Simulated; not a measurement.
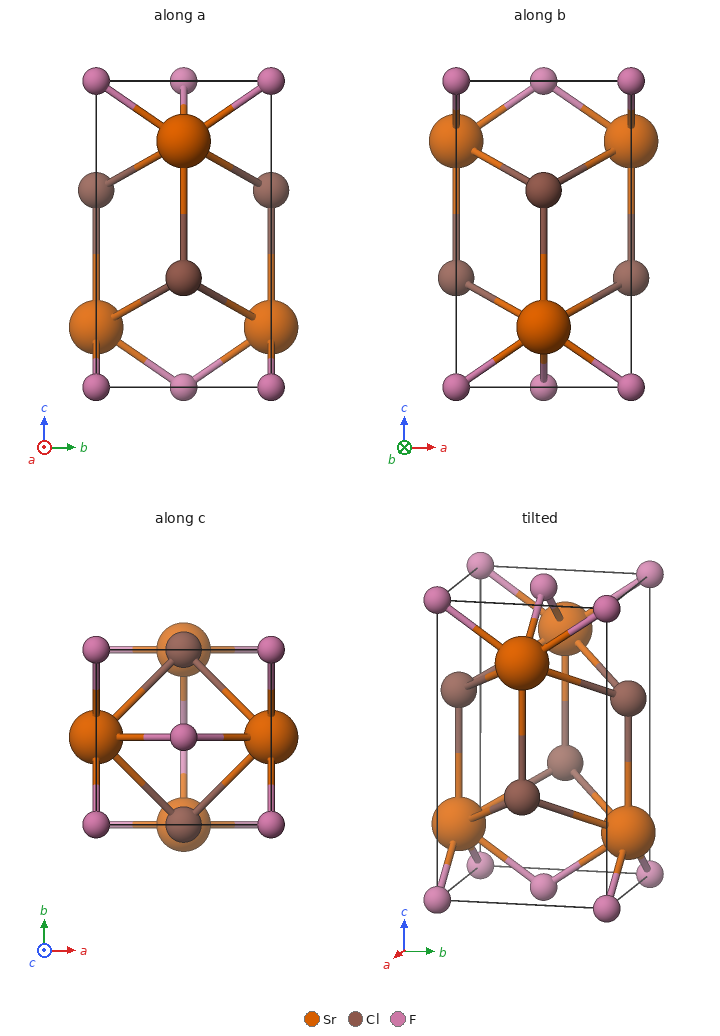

Crystal structure, ball-and-stick style, seen along the a axis, along the b axis, along the c axis and slightly off an axis. Thin lines show the conventional unit cell, with boundary atoms drawn in all their periodic places.

Lattice parameters: a = 3.959 Å, b = 3.959 Å, c = 6.932 Å, α = 90.00°, β = 90.00°, γ = 90.00°.

**Transcribe the picture into a table of Wyckoff sites, with free fractional coordinates to two decimals.**

Space group P4/nmm:1 (No. 129).
| atom | site | x | y | z |
| --- | --- | --- | --- | --- |
| Sr | 2c | 0.50 | 0.00 | 0.20 |
| Cl | 2c | 0.50 | 0.00 | 0.64 |
| F | 2a | 0.00 | 0.00 | 0.00 |

Note that this is a generated cell, made by putting these elements into a known structure type (the compound may or may not exist in this form), and that it hasn't been relaxed. The program was used for an electronic-structure calculation on it.

At this level of theory the cell isn't at rest (compressed, at 9 GPa and force components up to 0.8 eV/Å), so its distances can differ from those at equilibrium, the more so the softer the solid.

Run time: the run behind this (6 atoms in its input) took 32 s of wall time on one thread (processor not recorded). The program was a development build.
